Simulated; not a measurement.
## Geometry relaxation, with input and output: Ta2O5 (part 1 of 2)

System: Ta2O5 (P6/mmm, 7 atoms in the cell).
Method: DFT PBE, scalar-relativistic, plane waves, PAW, no spin polarisation.

The structure was made by a generator, so it may or may not be a known phase.

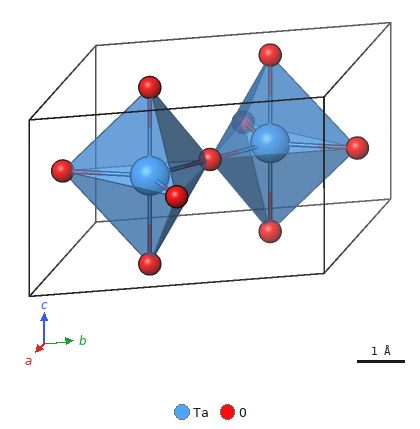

*The input geometry (polyhedral view of the cell of the calculation, seen slightly off an axis; polyhedra are completed across the faces of the cell).*

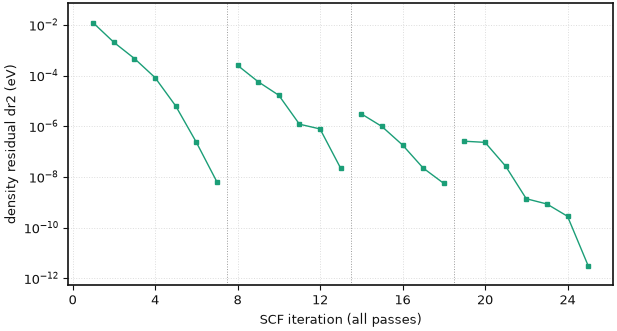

*Convergence of the self-consistent field: density residual dr2 against the SCF iteration. The dotted lines part the SCF passes of the relaxation: geometry steps, rejected trials and re-solves on a re-selected basis.*

The passes take 7, 6, 5 and 7 iterations.

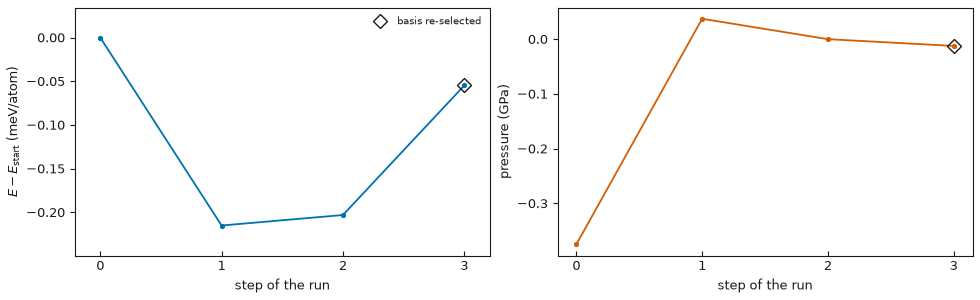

*Progress of the relaxation, step by step (the first geometry is step 0 here and step 1 in the log).*

Over 2 geometry steps the energy falls by 0.2 meV per atom. All forces vanish by symmetry, so only the cell relaxes. Pressure: −0.37 GPa at the start and −0.01 GPa at the end. The atoms keep their places relative to the cell (all moves are under 0.005 Å). Cell: a = b 6.626 → 6.620 Å (−0.1 %), c 3.904 → 3.901 Å (−0.1 %). Volume −0.3 %. The space group stays P6/mmm (No. 191). A last SCF at the same geometry on a re-selected plane-wave basis shifts the energy by +0.1 meV per atom. (Atoms are counted from 1 in the order of the input.)

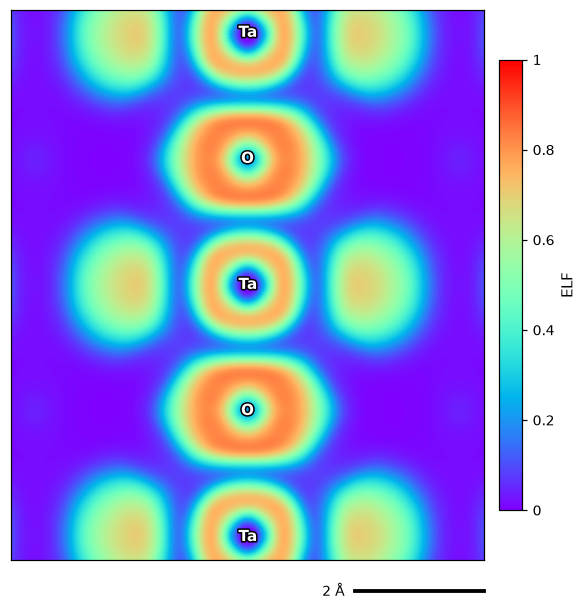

*ELF on the (010) plane of the conventional cell.*

The section cuts through Ta and O sites. The strong features right at Ta lie inside the PAW spheres (semicore, d or f shells) and say nothing about bonding. In a PAW calculation such maps are meaningful between the atoms, not at the nuclei.

The input and output of the run follow.

### Input
```yaml
crystal:
  lattice:
    - [6.6256863399, 0.0, 0.0]
    - [-3.31284317, 5.7380126879, 0.0]
    - [0.0, 0.0, 3.9040154579]
  atoms:
    - { symbol: Ta, position: [0.3333333333, 0.6666666667, 0.5] }
    - { symbol: Ta, position: [0.6666666667, 0.3333333333, 0.5] }
    - { symbol: O, position: [0.3333333333, 0.6666666667, 0.0] }
    - { symbol: O, position: [0.0, 0.5, 0.5] }
    - { symbol: O, position: [0.5, 0.5, 0.5] }
    - { symbol: O, position: [0.5, 0.0, 0.5] }
    - { symbol: O, position: [0.6666666667, 0.3333333333, 0.0] }
basis:
  ecutwfc: 420
kpoints:
  mp_grid: { grid: [6, 6, 8] }
hamiltonian:
  xc: pbe
scf:
  occupations: { method: gaussian, width: 0.02 }
output:
  forces: true
  stress: true
  eigenvalues: true
  write_density: true
  write_potential: true
  elf: true
  volumetric_format: npy
relax:
  adjacent_minimum: "off"
  f_tol: 0.01
  max_steps: 80
  cell: { stress_tol: 0.05 }
```

Launched with:
```bash
dft run input.yaml --threads 1 --pin off --max-ram 2560MiB --backend cpu --events-out ev --progress --plain --runs-dir out
```

### Output
```
Engine: dft, aarch64-unknown-linux-gnu
Pseudopotentials: kind: paw
Pseudopotential: Ta, paw, valence charge 13, recommended cutoff 420 eV (normal), Ta.paw
Pseudopotential: O, paw, valence charge 6, recommended cutoff 420 eV (normal), O.paw
Functional definition: PBE
  parameter kappa = 0.804
  parameter beta = 0.06672455060314922
  exchange = pbe_x(kappa = kappa, mu = beta*pi^2/3)
  correlation = pbe_c(beta = beta)
Crystal: 7 atoms, lattice volume = 148.424 Å³
Basis set: ecut = 420 eV, 2881 PW (Γ), exchange–correlation on 90×90×54 points (8 copies of the dense FFT grid, shifted against one another)
Bands: 35, of which v1, the nominal top of the filled ones, is band 28 counted from 1 (27 counted from 0)
Symmetry: 24 space group operations
Space group: P6/mmm (ITA 191), of the structure as read, at distance tolerance 5.3e-5 Å
k-points: 35 of 288
Non-local potential: Ta, projectors of the file, l = 0: 3, l = 1: 2, l = 2: 2, l = 3: 1
Non-local potential: O, projectors of the file, l = 0: 2, l = 1: 2, l = 2: 1
PAW form: soft (Blöchl's): semilocal exchange-correlation on the pseudo side does not see the compensation charge
PAW one-centre angular grid: Ta, 590 points (default); XC on 64 Gauss nodes
PAW one-centre angular grid: O, 110 points (default); XC on 64 Gauss nodes
Initial density: superposition of atomic densities (neutral atoms: chi_scale 0, normalization atom), corrected by the library's trained network
Initial wavefunctions: pseudopotential atomic-orbital guess
Functional: x = pbe(κ = 0.804, μ = 0.2195149727645171), c = pbe(β = 0.06672455060314922)
SCF iter   1: F=—  HF=-22708.731289 eV  |F-HF|=—  |Δ(HF+E_count)|=         —  Δρ=3.40e-3  dr2=1.20e-2  ethr=1.77e-3  ⟨swp⟩=5.8  Hψ=5094  notcnv=0
preconditioner: auto → Resta (q_TF=auto, 2.319 Å⁻¹)  ε∞=4.0  [insulator: Δε(μ)=2.468 eV  Ē_g=11.205 eV  σ=0.020 eV  W_gap=1.00  n_scr=32 (ndim 8)  ℏωp=19.3 eV  f_vac=0.364  D(μ)=0.00/eV (n_scr^D=0)  ε∞_Penn≈4.0  vacuum switching on, ρ_ref=9.1e-3 e/Å³]
SCF iter   2: F=—  HF=-22708.731586 eV  |F-HF|=—  |Δ(HF+E_count)|=   2.97e-4  Δρ=1.71e-3  dr2=2.05e-3  ethr=2.14e-5  ⟨swp⟩=2.0  Hψ=2221  notcnv=0  defer=82
SCF iter   3: F=—  HF=-22708.732085 eV  |F-HF|=—  |Δ(HF+E_count)|=   4.99e-4  Δρ=7.95e-4  dr2=4.67e-4  ethr=3.66e-6  ⟨swp⟩=2.0  Hψ=1797  notcnv=0  defer=82
SCF iter   4: F=—  HF=-22708.732701 eV  |F-HF|=—  |Δ(HF+E_count)|=   6.16e-4  Δρ=3.15e-4  dr2=8.26e-5  ethr=8.35e-7  ⟨swp⟩=2.1  Hψ=1587  notcnv=0  defer=82
SCF iter   5: F=—  HF=-22708.733459 eV  |F-HF|=—  |Δ(HF+E_count)|=   7.58e-4  Δρ=7.13e-5  dr2=6.30e-6  ethr=1.47e-7  ⟨swp⟩=2.1  Hψ=1769  notcnv=0  defer=82
SCF iter   6: F=—  HF=-22708.733466 eV  |F-HF|=—  |Δ(HF+E_count)|=   7.17e-6  Δρ=1.24e-5  dr2=2.33e-7  ethr=1.12e-8  ⟨swp⟩=2.0  Hψ=1616  notcnv=0  defer=82
SCF iter   7: F=-22708.733467 eV  HF=-22708.733467 eV  |F-HF|=4.32e-9  |Δ(HF+E_count)|=   3.80e-7  Δρ=2.05e-6  dr2=6.32e-9  ethr=1.79e-10  ⟨swp⟩=13.8  Hψ=8412  notcnv=0
SCF 1 converged in 7 iterations: F = -22708.733467 eV  dr2 = 6.32e-9
  greatest PAW one-centre occupation: 1.000 electrons in one spin orbital (limit 2), on the Ta atom at site 1 (counted from 0), in its partial waves of l = 0
relax step   1: F+E_penalty+E_count = -22708.73346659 eV  Δ(F+E_penalty+E_count) = +0.000e0 eV  max|allowed force component| = 4.956e-17 eV/Å  Δτ_max = 0.0000 Å  P = -0.375 GPa  Ω = 148.424 Å³  (7 SCF iters, dr2 threshold 1.00e-7 eV, accepted)
Crystal: 7 atoms, lattice volume = 148.006 Å³
Initial density: handed on by an earlier stage of this run
Initial wavefunctions: those handed on with the density
iter 1 solved again at ethr=5.73e-7 eV; its pass at ethr=3.10e-3 eV (dr2=3.21e-4 eV) is discarded
SCF iter   1: F=—  HF=-22708.734367 eV  |F-HF|=—  |Δ(HF+E_count)|=         —  Δρ=4.12e-4  dr2=2.52e-4  ethr=5.73e-7  ⟨swp⟩=2.0  Hψ=5909  notcnv=0
preconditioner: auto → Resta (q_TF=auto, 2.320 Å⁻¹)  ε∞=4.0  [insulator: Δε(μ)=2.494 eV  Ē_g=11.225 eV  σ=0.020 eV  W_gap=1.00  n_scr=32 (ndim 8)  ℏωp=19.3 eV  f_vac=0.362  D(μ)=0.00/eV (n_scr^D=0)  ε∞_Penn≈4.0  vacuum switching on, ρ_ref=9.1e-3 e/Å³]
SCF iter   2: F=—  HF=-22708.734993 eV  |F-HF|=—  |Δ(HF+E_count)|=   6.25e-4  Δρ=1.56e-4  dr2=5.68e-5  ethr=4.49e-7  ⟨swp⟩=2.0  Hψ=1879  notcnv=0
SCF iter   3: F=—  HF=-22708.734978 eV  |F-HF|=—  |Δ(HF+E_count)|=   1.48e-5  Δρ=7.89e-5  dr2=1.66e-5  ethr=1.01e-7  ⟨swp⟩=2.3  Hψ=1569  notcnv=0
SCF iter   4: F=—  HF=-22708.734973 eV  |F-HF|=—  |Δ(HF+E_count)|=   5.30e-6  Δρ=2.47e-5  dr2=1.20e-6  ethr=2.97e-8  ⟨swp⟩=2.2  Hψ=1862  notcnv=0
SCF iter   5: F=—  HF=-22708.734973 eV  |F-HF|=—  |Δ(HF+E_count)|=   8.49e-8  Δρ=2.49e-5  dr2=7.78e-7  ethr=7.31e-10  ⟨swp⟩=11.3  Hψ=8978  notcnv=0
SCF iter   6: F=-22708.734973 eV  HF=-22708.734973 eV  |F-HF|=4.89e-9  |Δ(HF+E_count)|=   1.58e-7  Δρ=4.44e-6  dr2=2.19e-8  ethr=7.31e-10  ⟨swp⟩=6.9  Hψ=8167  notcnv=0
SCF 2 converged in 6 iterations: F = -22708.734973 eV  dr2 = 2.19e-8
relax step   2: F+E_penalty+E_count = -22708.73497257 eV  Δ(F+E_penalty+E_count) = -1.506e-3 eV  max|allowed force component| = 7.104e-18 eV/Å  Δτ_max = 0.0000 Å  P = +0.037 GPa  Ω = 148.006 Å³  energy of the carried Pulay correction = +1.064e-3 eV  (6 SCF iters, dr2 threshold 4.09e-7 eV, accepted)
Crystal: 7 atoms, lattice volume = 148.041 Å³
iter 1 solved again at ethr=6.47e-9 eV; its pass at ethr=3.10e-3 eV (dr2=3.63e-6 eV) is discarded
SCF iter   1: F=—  HF=-22708.734192 eV  |F-HF|=—  |Δ(HF+E_count)|=         —  Δρ=5.18e-5  dr2=3.07e-6  ethr=6.47e-9  ⟨swp⟩=2.0  Hψ=5801  notcnv=0
preconditioner: auto → Resta (q_TF=auto, 2.320 Å⁻¹)  ε∞=4.0  [insulator: Δε(μ)=2.492 eV  Ē_g=11.221 eV  σ=0.020 eV  W_gap=1.00  n_scr=32 (ndim 8)  ℏωp=19.3 eV  f_vac=0.363  D(μ)=0.00/eV (n_scr^D=0)  ε∞_Penn≈4.0  vacuum switching on, ρ_ref=9.1e-3 e/Å³]
SCF iter   2: F=—  HF=-22708.734889 eV  |F-HF|=—  |Δ(HF+E_count)|=   6.98e-4  Δρ=2.48e-5  dr2=9.73e-7  ethr=5.48e-9  ⟨swp⟩=2.3  Hψ=2222  notcnv=0
SCF iter   3: F=—  HF=-22708.734889 eV  |F-HF|=—  |Δ(HF+E_count)|=   2.01e-7  Δρ=9.33e-6  dr2=1.81e-7  ethr=1.74e-9  ⟨swp⟩=2.0  Hψ=1756  notcnv=0
SCF iter   4: F=—  HF=-22708.734889 eV  |F-HF|=—  |Δ(HF+E_count)|=   4.84e-8  Δρ=3.45e-6  dr2=2.23e-8  ethr=3.23e-10  ⟨swp⟩=2.1  Hψ=1866  notcnv=0
SCF iter   5: F=-22708.734889 eV  HF=-22708.734889 eV  |F-HF|=2.74e-9  |Δ(HF+E_count)|=   3.03e-9  Δρ=2.25e-6  dr2=5.53e-9  ethr=2.47e-11  ⟨swp⟩=8.0  Hψ=6790  notcnv=0
SCF 3 converged in 5 iterations: F = -22708.734889 eV  dr2 = 5.53e-9
relax step   3: F+E_penalty+E_count = -22708.73488907 eV  Δ(F+E_penalty+E_count) = +8.350e-5 eV  max|allowed force component| = 6.476e-17 eV/Å  Δτ_max = 0.0000 Å  P = +0.000 GPa  Ω = 148.041 Å³  energy of the carried Pulay correction = +9.749e-4 eV  (5 SCF iters, dr2 threshold 1.38e-8 eV, accepted)
Initial wavefunctions: pseudopotential atomic-orbital guess (no wavefunctions were taken with the density)
iter 1 solved again at ethr=3.26e-8 eV; its pass at ethr=3.10e-3 eV (dr2=1.82e-5 eV) is discarded
```

Run time: the PBE cell relaxation behind this (7 atoms in its input) needed 53 s on one thread of Arm Neoverse V1, with a peak memory of 0.45 GiB. The host was shared, and the program was a development build.
